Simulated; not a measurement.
## Single-point calculation, with input and output: Cu$_{2}$Te (part 2 of 2)

The same run, continued: Cu$_{2}$Te (3 atoms in the cell); DFT, HSE06, plane waves, PAW, no spin polarisation; cutoff 420 eV, 4×4×4 k-mesh, Fermi–Dirac smearing of 0.02 eV. The structure was built on a prototype by a generator. The geometry comes from this level: r2SCAN.

### Output, continued
```
--- Stress (GPa, compression-positive) ---
        2.448806       0.000000      -0.000000
       -0.000000       2.448806      -0.000000
       -0.000000      -0.000000       2.448806
  P = ⅓ Tr σ = 2.4488 GPa (24.488 kbar)
--- Band table (eV; the first three rows and the last of 8) ---
  k-point 0: bands = ["-105.9528", "-105.9515", "-61.8070", "-61.8070", "-61.8070", "-61.8001", "-61.8001", "-61.8001", "-27.6849", "-27.6849", "-27.6849", "-27.6652", "-27.6652", "-2.3588", "6.4582", "6.4582", "6.4582", "7.5151", "7.5151", "8.4855", "8.4855", "8.4855", "8.8461", "8.8461", "12.3683", "12.3683", "12.3683", "13.3019", "15.4913", "15.4913", "15.4913"]
  k-point 1: bands = ["-105.9525", "-105.9517", "-61.8059", "-61.8059", "-61.8056", "-61.8010", "-61.8010", "-61.8008", "-27.6848", "-27.6844", "-27.6844", "-27.6650", "-27.6650", "-1.8942", "5.8463", "6.5924", "6.5924", "7.6687", "7.6687", "8.2988", "8.3592", "8.3592", "8.5884", "8.5884", "9.5372", "11.6712", "11.6712", "13.7059", "16.5038", "16.5038", "17.3887"]
  k-point 2: bands = ["-105.9521", "-105.9521", "-61.8035", "-61.8035", "-61.8033", "-61.8033", "-61.8030", "-61.8028", "-27.6847", "-27.6839", "-27.6839", "-27.6647", "-27.6647", "-1.2991", "4.9034", "6.7557", "6.7557", "8.0142", "8.0142", "8.1033", "8.1579", "8.1579", "8.1725", "8.1725", "8.3960", "11.2782", "11.2782", "13.3810", "16.5065", "16.5065", "18.7473"]
  k-point 7: bands = ["-105.9522", "-105.9522", "-61.8072", "-61.8070", "-61.8032", "-61.8032", "-61.7992", "-61.7989", "-27.6845", "-27.6845", "-27.6829", "-27.6650", "-27.6643", "-0.9135", "5.6580", "5.6580", "7.0990", "7.8279", "7.8279", "8.0105", "8.1882", "8.1882", "8.3224", "8.3716", "8.4980", "9.2116", "9.2116", "16.8390", "16.8390", "16.9557", "17.4068"]
```

### File rho_z.tsv
```
# z_ang	rho[e/angstrom^3]
# format = dft-planar-average/11
# lattice	0.000000000	3.059573074	3.059573074
# lattice	3.059573074	0.000000000	3.059573074
# lattice	3.059573074	3.059573074	0.000000000
# sites	3
# site	52	0.000000000	0.000000000	0.000000000
# site	29	1.529786537	1.529786537	1.529786537
# site	29	4.589359612	4.589359612	4.589359612
0.000000	1.053178e0
0.144230	1.021570e0
0.288459	9.469471e-1
0.432689	8.892073e-1
0.576919	9.342213e-1
0.721148	1.149277e0
0.865378	1.494105e0
1.009608	1.764760e0
1.153837	1.733293e0
1.298067	1.387599e0
1.442297	9.339744e-1
1.586526	5.667770e-1
1.730756	3.392275e-1
1.874986	2.185152e-1
2.019215	1.620195e-1
2.163445	1.453418e-1
2.307675	1.620195e-1
2.451904	2.185152e-1
2.596134	3.392275e-1
2.740364	5.667770e-1
2.884593	9.339744e-1
3.028823	1.387599e0
3.173052	1.733293e0
3.317282	1.764760e0
3.461512	1.494105e0
3.605741	1.149277e0
3.749971	9.342213e-1
3.894201	8.892073e-1
4.038430	9.469471e-1
4.182660	1.021570e0
```

### File v_z.tsv
```
# z_ang	v_es[eV]	v_tot[eV]
# format = dft-planar-average/11
# xc	hse06
# density_cutoff_ev	1680
# datasets	Te=:simpson_from_first_knot:soft:fock:shift=0	Cu=:simpson_from_first_knot:soft:fock:shift=0
# lattice	0.000000000	3.059573074	3.059573074
# lattice	3.059573074	0.000000000	3.059573074
# lattice	3.059573074	3.059573074	0.000000000
# sites	3
# site	52	0.000000000	0.000000000	0.000000000
# site	29	1.529786537	1.529786537	1.529786537
# site	29	4.589359612	4.589359612	4.589359612
0.000000	1.088240e1	1.192547e0
0.144230	1.034030e1	6.467428e-1
0.288459	8.940939e0	-7.535207e-1
0.432689	7.173799e0	-2.491236e0
0.576919	5.564052e0	-4.020440e0
0.721148	4.524911e0	-4.924329e0
0.865378	4.252517e0	-5.012896e0
1.009608	4.723835e0	-4.315222e0
1.153837	5.721902e0	-3.028869e0
1.298067	6.923677e0	-1.468499e0
1.442297	8.113780e0	1.218065e-1
1.586526	9.322996e0	1.738084e0
1.730756	1.057330e1	3.343598e0
1.874986	1.172246e1	4.778539e0
2.019215	1.256831e1	5.875376e0
2.163445	1.288986e1	6.316316e0
2.307675	1.256831e1	5.875376e0
2.451904	1.172246e1	4.778539e0
2.596134	1.057330e1	3.343598e0
2.740364	9.322996e0	1.738084e0
2.884593	8.113780e0	1.218065e-1
3.028823	6.923677e0	-1.468499e0
3.173052	5.721902e0	-3.028869e0
3.317282	4.723835e0	-4.315222e0
3.461512	4.252517e0	-5.012896e0
3.605741	4.524911e0	-4.924329e0
3.749971	5.564052e0	-4.020440e0
3.894201	7.173799e0	-2.491236e0
4.038430	8.940939e0	-7.535207e-1
4.182660	1.034030e1	6.467428e-1
```

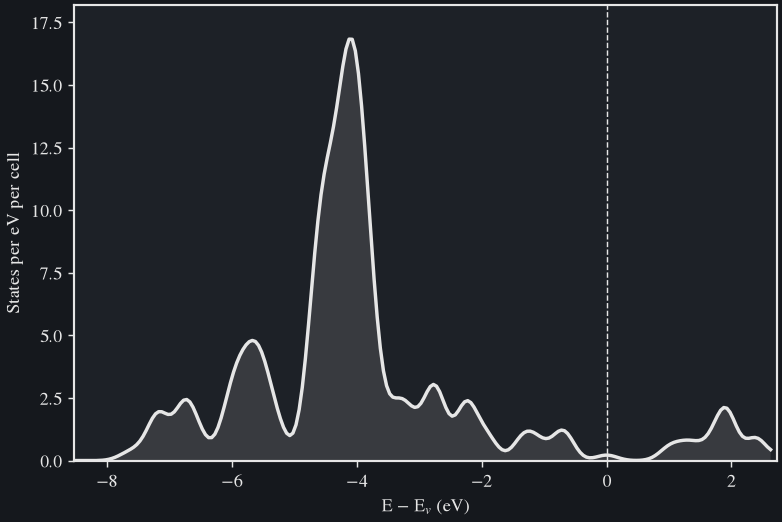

**Figure 1.** Density of states (the curve is built from the levels of the k mesh with Gaussians 0.4 eV wide, which also blur the band edges), with energies from the valence-band top. There is a gap of 0.93 eV on the k-point mesh. The curves stop near 2.2 eV above the Fermi level, where the computed bands end. Small ripples come from the finite k-point mesh.

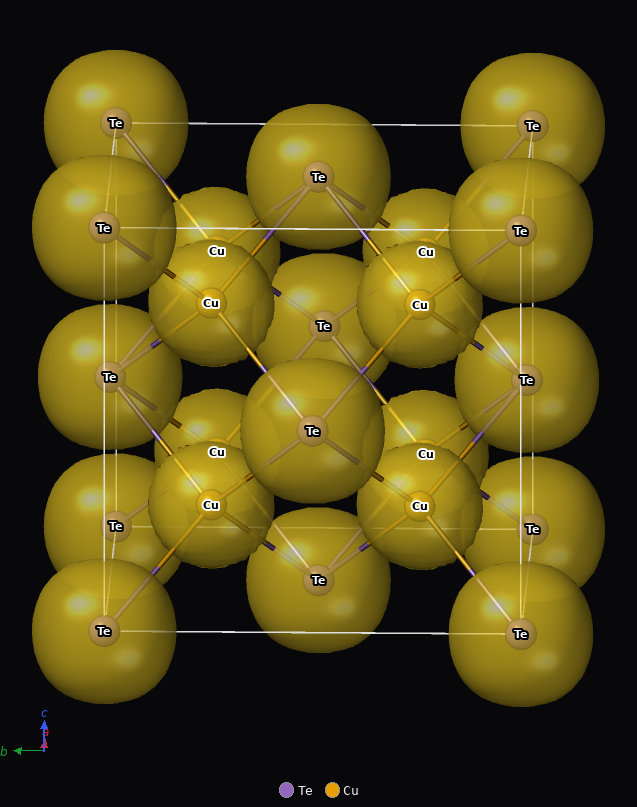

**Figure 2.** Isosurface of the valence electron density at 0.5 e/Å³ (yellow), seen at an oblique angle. Sticks mark near contacts. The outline is the cell set on symmetry axes. At this value the density breaks into separate islands; it holds about 85 % of the electrons treated as valence (semicore included). It is pinched off along the Cu–Te (2.65 Å) contacts. On the grid the lowest density along these lines, outside the cores, is 0.33 e/Å³ (Cu–Te, 2.65 Å). The plotted fields are those of the smooth pseudo-waves, so they aren't physical inside the PAW spheres.

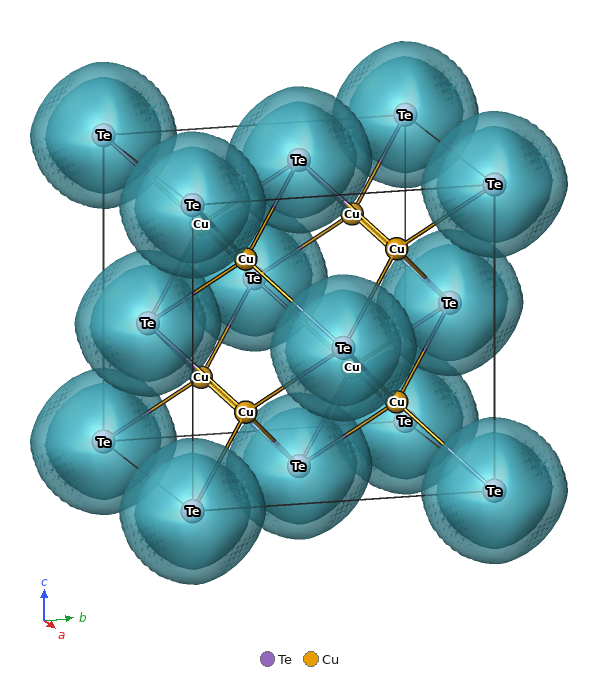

**Figure 3.** Isosurface of the electron localisation function at 0.55 (cyan), seen slightly off an axis. Core shells and regions of very low density are left out. Sticks mark near contacts. The outline is the cell set on symmetry axes. Values along some short contacts: Cu–Te (2.65 Å): the ELF is about 0.50 at the midpoint.

This output came from the following input.

### Input
```yaml
crystal:
  lattice:
    - [0.0, 3.0595730744, 3.0595730744]
    - [3.0595730744, 0.0, 3.0595730744]
    - [3.0595730744, 3.0595730744, 0.0]
  atoms:
    - { symbol: Te, position: [0.0, 0.0, 0.0] }
    - { symbol: Cu, position: [0.25, 0.25, 0.25] }
    - { symbol: Cu, position: [0.75, 0.75, 0.75] }
kpoints:
  mp_grid: { grid: [4, 4, 4] }
hamiltonian:
  xc: hse06
scf:
  occupations: { method: fermi_dirac, width: 0.02 }
  n_extra_bands: 4
output:
  forces: true
  stress: true
  eigenvalues: true
  write_density: true
  write_potential: true
  elf: true
  volumetric_format: npy
```

Command:
```bash
dft run input.yaml --threads 4 --pin off --max-ram 3686MiB --backend cpu --events-out ev --progress --plain --runs-dir out
```

### Summary

```tsv
quantity	value
outcome	converged
space group (tolerance 0.01 Å)	Fm-3m (225)
electrons treated	54
free energy	−20232.8538 eV
Fermi energy	12.845 eV
gap on the k-point mesh	0.93 eV
pressure	2.45 GPa
largest force (length of the vector)	under 0.001 eV/Å
hardware	4 threads of Arm Neoverse N1, 98 GiB of memory available, shared host
wall time	16 s (CPU time 55 s)
peak memory	0.85 GiB
```

Warnings of the run: the exchange loop's threshold is looser than advised for the stress; the SCF threshold is looser than advised for the printed stress. Spin-orbit coupling is left out, which matters for Te.
